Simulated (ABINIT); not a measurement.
# Si2W (Fm-3m) in ABINIT: real-space fields with PBE

Aim: the real-space fields of Si2W with PBE.

Everything below comes from runs of ABINIT 10.8.3 (patched build). Logs are shortened: lines on timing, memory, paths and dates and some standing lists are left out, and cuts for length are marked. The log counts tension as positive stress, the text compression.

## Step 1: The undisturbed crystal

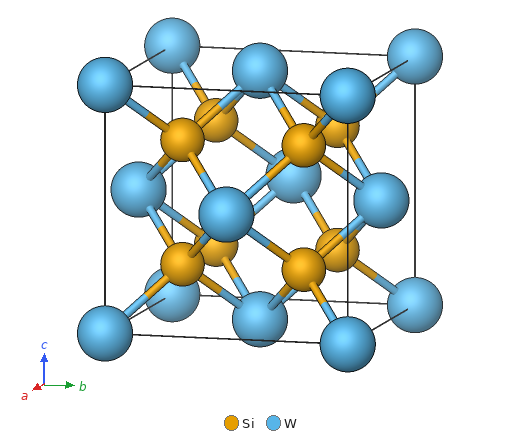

The structure, seen slightly off an axis (silicon amber, tungsten blue).

The cell was built by a generator and needn't be a form met in nature.

## Step 2: Real-space fields, PBE

run.abi reads:

```
# Pseudopotentials
pp_dirpath "./"
pseudos "Si.GGA_PBE-JTH.xml, W.GGA_PBE-JTH.xml"

# Structure
acell 3*1.0
rprim
     0.0000000000     5.5654430488     5.5654430488
     5.5654430488     0.0000000000     5.5654430488
     5.5654430488     5.5654430488     0.0000000000
ntypat 2
znucl 14 74
natom 3
typat 1 1 2
xred
     0.2500000000     0.2500000000     0.2500000000
     0.7500000000     0.7500000000     0.7500000000
     0.0000000000     0.0000000000     0.0000000000
chkprim 0
chksymtnons 0
tolsym 1.0e-6

# Plane-wave basis
ecut 408.170794 eV
pawecutdg 30.0

# k points
kptopt 1
ngkpt 8 8 8
nshiftk 1
shiftk 0.0 0.0 0.0

# Exchange and correlation
ixc 11

# Bands and occupations
nband 15
occopt 3
tsmear 0.05 eV

# SCF cycle
nstep 100
tolvrs 1.0e-9

# Output
iomode 3
prtwf 0
prteig 0
prtebands 0
enunit 1
prtden 1
prtvha 1
prtvclmb 1
prtpot 1
```

Potentials or basis: JTH PAW PBE v2.0.

The run is started by

```bash
> abinit run.abi > log 2>&1
```

run.abo:

```text
.Version 10.8.3 of ABINIT
 Symmetries : space group Fm -3 m (#225); Bravais cF (face-center cubic)
================================================================================
 Values of the parameters that define the memory need of the present run
     intxc =       0    ionmov =       0      iscf =      17    lmnmax =      18
     lnmax =       6     mgfft =      30  mpssoang =       3    mqgrid =    3001
     natom =       3  nloc_mem =       2    nspden =       1   nspinor =       1
    nsppol =       1      nsym =      48    n1xccc =       1    ntypat =       2
    occopt =       3   xclevel =       2
       mpw =         970          nfft =       27000          nkpt =          29
 PAW method is used; the additional fine FFT grid is defined by:
   mgfftf=        40    nfftf =     64000
================================================================================
================================================================================

--------------------------------------------------------------------------------
------------- Echo of variables that govern the present computation ------------
--------------------------------------------------------------------------------
 -outvars: echo values of preprocessed input variables --------
            acell      1.0000000000E+00  1.0000000000E+00  1.0000000000E+00 Bohr
              amu      2.80855000E+01  1.83850000E+02
          chkprim           0
      chksymtnons           0
             ecut      1.50000000E+01 Hartree
           enunit           1
              ixc          11
         kptrlatt        8    0    0      0    8    0      0    0    8
          kptrlen      6.29658003E+01
            natom           3
            nband          15
            ngfft          30      30      30
          ngfftdg          40      40      40
             nkpt          29
            nstep         100
             nsym          48
           ntypat           2
           occopt           3
        pawecutdg      3.00000000E+01 Hartree
         pawxcdev           0
        prtebands           0
           prteig           0
           prtpot           1
         prtvclmb           1
           prtvha           1
            prtwf           0
            rprim      0.0000000000E+00  5.5654430488E+00  5.5654430488E+00
                       5.5654430488E+00  0.0000000000E+00  5.5654430488E+00
                       5.5654430488E+00  5.5654430488E+00  0.0000000000E+00
          spgroup         225
           tolsym      1.00000000E-06
           tolvrs      1.00000000E-09
           tsmear      1.83746611E-03 Hartree
            typat      1  1  2
           useylm           1
           xangst      1.4725528140E+00  1.4725528140E+00  1.4725528140E+00
                       4.4176584420E+00  4.4176584420E+00  4.4176584420E+00
                       0.0000000000E+00  0.0000000000E+00  0.0000000000E+00
            xcart      2.7827215244E+00  2.7827215244E+00  2.7827215244E+00
                       8.3481645732E+00  8.3481645732E+00  8.3481645732E+00
                       0.0000000000E+00  0.0000000000E+00  0.0000000000E+00
             xred      2.5000000000E-01  2.5000000000E-01  2.5000000000E-01
                       7.5000000000E-01  7.5000000000E-01  7.5000000000E-01
                       0.0000000000E+00  0.0000000000E+00  0.0000000000E+00
            znucl       14.00000   74.00000

================================================================================

 chkinp: Checking input parameters for consistency.

================================================================================
== DATASET  1 ==================================================================

--- !DatasetInfo
iteration_state: {dtset: 1, }
dimensions: {natom: 3, nkpt: 29, mband: 15, nsppol: 1, nspinor: 1, nspden: 1, mpw: 970, }
cutoff_energies: {ecut:  15.0, pawecutdg:  30.0, }
electrons: {nelect:   2.20000000E+01, charge:   0.00000000E+00, occopt:   3.00000000E+00, tsmear:   1.83746611E-03, }
meta: {optdriver: 0, ionmov: 0, optcell: 0, iscf: 17, paral_kgb: 0, }
...

 Exchange-correlation functional for the present dataset will be:
  GGA: Perdew-Burke-Ernzerhof functional - ixc=11
  J.P.Perdew, K.Burke, M.Ernzerhof, PRL 77, 3865 (1996)

 Real(R)+Recip(G) space primitive vectors, cartesian coordinates (Bohr,Bohr^-1):
 R(1)=  0.0000000  5.5654430  5.5654430  G(1)= -0.0898401  0.0898401  0.0898401
 R(2)=  5.5654430  0.0000000  5.5654430  G(2)=  0.0898401 -0.0898401  0.0898401
 R(3)=  5.5654430  5.5654430  0.0000000  G(3)=  0.0898401  0.0898401 -0.0898401
 Unit cell volume ucvol=  3.4476981E+02 bohr^3
 Angles (23,13,12)=  6.00000000E+01  6.00000000E+01  6.00000000E+01 degrees

 Coarse grid specifications (used for wave-functions):
[... 68 lines left out ...]

--- !ResultsGS
iteration_state: {dtset: 1, }
comment   : Summary of ground state results
lattice_vectors:
- [  0.0000000,   5.5654430,   5.5654430, ]
- [  5.5654430,   0.0000000,   5.5654430, ]
- [  5.5654430,   5.5654430,   0.0000000, ]
lattice_lengths: [   7.87073,    7.87073,    7.87073, ]
lattice_angles: [ 60.000,  60.000,  60.000, ] # degrees, (23, 13, 12)
lattice_volume:   3.4476981E+02
convergence: {deltae: -3.550E-08, res2:  7.985E-10, residm:  1.843E-06, diffor: null, }
etotal    :  -7.69474424E+01
entropy   :   0.00000000E+00
fermie    :   2.77448758E-01
cartesian_stress_tensor: # hartree/bohr^3
- [  2.07492490E-05,   0.00000000E+00,   0.00000000E+00, ]
- [  0.00000000E+00,   2.07492490E-05,   0.00000000E+00, ]
- [  0.00000000E+00,   0.00000000E+00,   2.07492490E-05, ]
pressure_GPa:  -6.1046E-01
xred      :
- [  2.5000E-01,   2.5000E-01,   2.5000E-01, Si]
- [  7.5000E-01,   7.5000E-01,   7.5000E-01, Si]
- [  0.0000E+00,   0.0000E+00,   0.0000E+00,  W]
cartesian_forces: # hartree/bohr
- [ -3.22543381E-29,  -8.06358451E-30,   2.01589613E-29, ]
- [  2.82225458E-29,   2.82225458E-29,  -1.61271690E-29, ]
- [  4.03179226E-30,  -2.01589613E-29,  -4.03179226E-30, ]
force_length_stats: {min:   2.09498071E-29, max:   4.30477614E-29, mean:   3.42929217E-29, }
...

 Integrated electronic density in atomic spheres:
 ------------------------------------------------
 Atom  Sphere_radius  Integrated_density
    1        1.90945          1.50214041
    2        1.90945          1.50214041
    3        2.41189         11.88037361

================================================================================

 ----iterations are completed or convergence reached----

 Mean square residual over all n,k,spin=   63.524E-10; max=  18.429E-07
 reduced coordinates (array xred) for    3 atoms
       0.250000000000      0.250000000000      0.250000000000
       0.750000000000      0.750000000000      0.750000000000
       0.000000000000      0.000000000000      0.000000000000
 rms dE/dt=  1.7381E-28; max dE/dt=  1.3463E-28; dE/dt below (all hartree)
    1      -0.000000000000      0.000000000000      0.000000000000
    2      -0.000000000000     -0.000000000000     -0.000000000000
    3       0.000000000000      0.000000000000      0.000000000000

 cartesian coordinates (angstrom) at end:
    1      1.47255281400274     1.47255281400274     1.47255281400274
    2      4.41765844200822     4.41765844200822     4.41765844200822
    3      0.00000000000000     0.00000000000000     0.00000000000000

 cartesian forces (hartree/bohr) at end:
    1     -0.00000000000000    -0.00000000000000     0.00000000000000
    2      0.00000000000000     0.00000000000000    -0.00000000000000
    3      0.00000000000000    -0.00000000000000    -0.00000000000000
 frms,max,avg= 2.0558187E-29 3.2254338E-29   0.000E+00  0.000E+00  0.000E+00 h/b

 cartesian forces (eV/Angstrom) at end:
    1     -0.00000000000000    -0.00000000000000     0.00000000000000
    2      0.00000000000000     0.00000000000000    -0.00000000000000
    3      0.00000000000000    -0.00000000000000    -0.00000000000000
 frms,max,avg= 1.0571445E-27 1.6585847E-27   0.000E+00  0.000E+00  0.000E+00 e/A
 length scales=  1.000000000000  1.000000000000  1.000000000000 bohr
              =  0.529177210544  0.529177210544  0.529177210544 angstroms
 Fermi (or HOMO) energy (eV) =   7.54977   Average Vxc (eV)= -11.12961
 Eigenvalues (   eV  ) for nkpt=  29  k points:
 kpt#   1, nband= 15, wtk=  0.00195, kpt=  0.0000  0.0000  0.0000 (reduced coord)
 -65.84202  -30.15504  -30.15504  -30.15504   -4.40740    3.08321    3.08321    3.08321
   5.13392    6.62893    6.62893   11.25853   11.25853   11.25853   11.92337
 prteigrs : prtvol=0 or 1, do not print more k-points.

--- !EnergyTerms
iteration_state     : {dtset: 1, }
comment             : Components of total free energy in Hartree
kinetic             :  1.00637798189337E+01
hartree             :  1.88912843514012E+01
xc                  : -1.24607671959662E+01
Ewald energy        : -5.65926940340800E+01
psp_core            :  3.60767115910400E+00
local_psp           : -4.74619234187102E+01
PAW spherical_terms :  7.00581744762929E+00
internal            : -7.69468318716882E+01
'-kT*entropy'       : -6.13650950702166E-04
total_energy        : -7.69474455226389E+01
total_energy_eV     : -2.09384666075811E+03
...

--- !EnergyTermsDC
iteration_state     : {dtset: 1, }
comment             : '"Double-counting" decomposition of free energy'
band_energy         : -9.82155916289550E+00
Ewald energy        : -5.65926940340800E+01
psp_core            :  3.60767115910400E+00
xc_dc               : -2.36741951941053E+01
PAW spherical_terms :  9.53394849593760E+00
internal            : -7.69468287360392E+01
'-kT*entropy'       : -6.13650950702166E-04
total_energy_dc     : -7.69474423869899E+01
total_energy_dc_eV  : -2.09384657543275E+03
...

--- !EnergyTermsWithPAWCore
iteration_state     : {dtset: 1, }
comment             : 'Components of total free energy, including PAW core contributions'
Total energy        : -1.67229450901329E+04
Total energy DC     : -1.67229450869973E+04
Total energy (eV)   : -4.55054518017938E+05
Total energy DC (eV): -4.55054517932613E+05
...

 Cartesian components of stress tensor (hartree/bohr^3)
  sigma(1 1)=  2.07492490E-05  sigma(3 2)=  0.00000000E+00
  sigma(2 2)=  2.07492490E-05  sigma(3 1)=  0.00000000E+00
  sigma(3 3)=  2.07492490E-05  sigma(2 1)=  0.00000000E+00

-Cartesian components of stress tensor (GPa)         [Pressure= -6.1046E-01 GPa]
- sigma(1 1)=  6.10463981E-01  sigma(3 2)=  0.00000000E+00
- sigma(2 2)=  6.10463981E-01  sigma(3 1)=  0.00000000E+00
- sigma(3 3)=  6.10463981E-01  sigma(2 1)=  0.00000000E+00

== END DATASET(S) ==============================================================
================================================================================

 -outvars: echo values of variables after computation  --------
            acell      1.0000000000E+00  1.0000000000E+00  1.0000000000E+00 Bohr
           etotal     -7.6947442387E+01
            fcart     -3.2254338059E-29 -8.0635845147E-30  2.0158961287E-29
                       2.8222545802E-29  2.8222545802E-29 -1.6127169029E-29
                       4.0317922574E-30 -2.0158961287E-29 -4.0317922574E-30
            rprim      0.0000000000E+00  5.5654430488E+00  5.5654430488E+00
                       5.5654430488E+00  0.0000000000E+00  5.5654430488E+00
                       5.5654430488E+00  5.5654430488E+00  0.0000000000E+00
           strten      2.0749248975E-05  2.0749248975E-05  2.0749248975E-05
                       0.0000000000E+00  0.0000000000E+00  0.0000000000E+00
           xangst      1.4725528140E+00  1.4725528140E+00  1.4725528140E+00
                       4.4176584420E+00  4.4176584420E+00  4.4176584420E+00
                       0.0000000000E+00  0.0000000000E+00  0.0000000000E+00
             xred      2.5000000000E-01  2.5000000000E-01  2.5000000000E-01
                       7.5000000000E-01  7.5000000000E-01  7.5000000000E-01
                       0.0000000000E+00  0.0000000000E+00  0.0000000000E+00
 Calculation completed.
```

It took 30 s on 1 thread of Arm Neoverse V2, shared host; peak memory 0.12 GiB.

What came out:

| Property | Result |
| --- | --- |
| Free energy | -2093.8466 eV |
| Band gap on the k mesh | none (metal or under the smearing width) |
| Valence electrons inside the program's atomic spheres | Si 1.50; W 11.88 |

Levels at points of the mesh, in eV from the Fermi level:
| k point | band 7 | band 8 | band 9 | band 10 | band 11 | band 12 | band 13 | band 14 | band 15 |
| --- | --- | --- | --- | --- | --- | --- | --- | --- | --- |
| (0.00, 0.00, 0.00) | -4.47 | -4.47 | -2.42 | -0.92 | -0.92 | 3.71 | 3.71 | 3.71 | 4.37 |
| (0.50, 0.00, 0.00) | -3.77 | -3.77 | -1.99 | -0.35 | -0.35 | -0.21 | -0.21 | 0.90 | 5.65 |
| (0.50, 0.50, 0.00) | -6.64 | -2.98 | -2.98 | -1.26 | -1.05 | -1.05 | 0.48 | 5.18 | 6.22 |

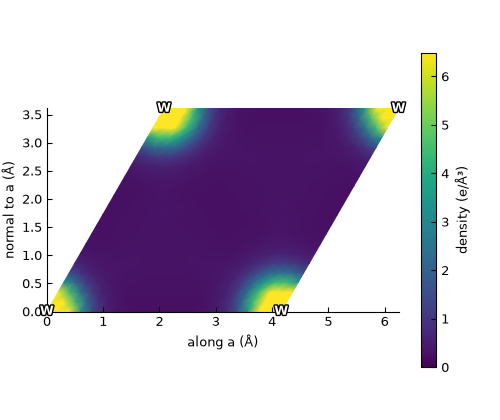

Electron density as the program wrote it (valence pseudo-density with compensation charges) in the ac plane at y = 0.000 (fractional), which holds W.

Caveat: the cutoff is too short for stress, so the log's stress isn't used. The run has no spin-orbit coupling, so splittings on W are missing.
